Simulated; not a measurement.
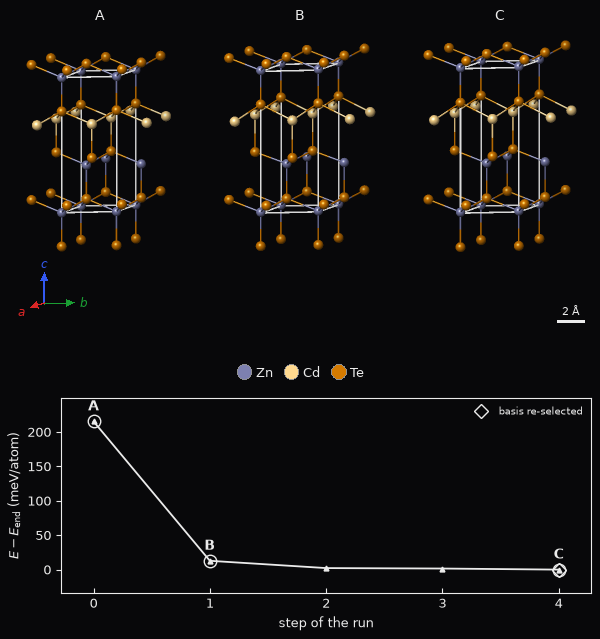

Frames of a relaxation of a crystal of Zn2CdTe3 (a generated structure, set up in P3m1) (coarse preliminary run), marked on the history of the run. The picture is a ball-and-stick view of the cell of the calculation, seen slightly off an axis.

All numbers below come from an electronic-structure code, DFT PBE, scalar-relativistic, plane waves, PAW.

The input:
```yaml
crystal:
  lattice:
    - [4.19869087, 0.0, 0.0]
    - [-2.09934544, 3.63617296, 0.0]
    - [0.0, 0.0, 10.28465023]
  atoms:
    - { symbol: Zn, position: [0.0, 0.0, 0.0] }
    - { symbol: Zn, position: [0.66666667, 0.33333333, 0.33333333] }
    - { symbol: Cd, position: [0.33333333, 0.66666667, 0.66666667] }
    - { symbol: Te, position: [0.0, 0.0, 0.75] }
    - { symbol: Te, position: [0.33333333, 0.66666667, 0.41666667] }
    - { symbol: Te, position: [0.66666667, 0.33333333, 0.08333333] }
basis:
  ecutwfc: 420
kpoints:
  mp_grid: { grid: [6, 6, 2] }
hamiltonian:
  xc: pbe
scf:
  occupations: { method: gaussian, width: 0.1 }
  lower_state_search: "off"
output:
  forces: true
  stress: true
  eigenvalues: true
relax:
  adjacent_minimum: "off"
  f_tol: 0.04
  max_steps: 70
  cell: { stress_tol: 0.4 }
```

Command:
```bash
dft run input.yaml --threads 1 --pin off --max-ram 2560MiB --backend cpu --events-out ev --progress --plain --runs-dir out
```

**What happens along the run?**

Over 3 accepted moves (4 points after the start) the energy falls by 215 meV per atom. Largest force component: 1.6 eV/Å at the start, 0.018 eV/Å at the end. Pressure: 12.82 GPa at the start and 0.07 GPa at the end. At 1 point the geometry stayed and the basis and grid were re-selected for the new cell (energy shift of 1.6 meV per atom at most each time). Te4 moves most relative to the cell: 0.16 Å along +c. By element the largest moves are Te 0.16 Å, Zn 0.08 Å, Cd 0.04 Å. The drawn cell changes as follows: a = b 4.199 → 4.465 Å (+6.3 %), c 10.285 → 10.992 Å (+6.9 %); the volume changes by +20.8 %. Among the contacts that change: Cd3–Te5 2.571 → 2.843 Å, Cd3–Te4 2.571 → 2.809 Å, Zn1–Te6 2.571 → 2.712 Å, Zn2–Te6 2.571 → 2.678 Å. Bond angles that change, for instance: Te4–Cd3–Te4 109.5° → 105.3°, Cd3–Te4–Cd3 109.5° → 105.3°, Zn1–Te4–Cd3 109.5° → 113.4°. The space group stays P3m1 (No. 156). Energy changes below include the shifts from bases selected anew. From step 0 to 1: Te atoms move most (0.18 Å), volume +15.4 %, energy −202 meV per atom. From step 1 to 4: Te5 moves most (0.04 Å), volume +4.7 %, energy −12.8 meV per atom.

Cost: the PBE cell relaxation behind this (6 atoms in its input) took 60 s (wall time) on one thread of Arm Neoverse V2, with a peak memory of 0.46 GiB. The host was shared with other jobs. The program was a development build.
